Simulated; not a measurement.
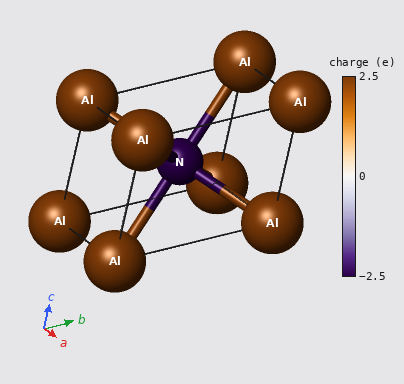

This ball-and-stick model is shown slightly off an axis. The simulation cell is drawn as a box. The atoms of this AlN cell are coloured by their Bader charge.

Method used: DFT PBE, scalar-relativistic, plane waves, PAW. It ran with 420 eV cutoff, a 10×10×10 mesh of k-points, Gaussian smearing of 0.02 eV, no spin polarisation.

Interpret the colouring.

Answer. Most positive: Al; most negative: N. Charges: about Al +2.5 e; N -2.5 e.

It derives from an entry, possibly a prediction, of the Crystallography Open Database. Earlier steps of the study may have refined or changed the cell and positions. It was run through an electronic-structure code as a DFT input.

The PBE single point behind this (2 atoms in its input) took 13 s on one thread of Arm Neoverse V1, with a peak memory of 0.25 GiB. The host was shared with other jobs. The program was a development build.
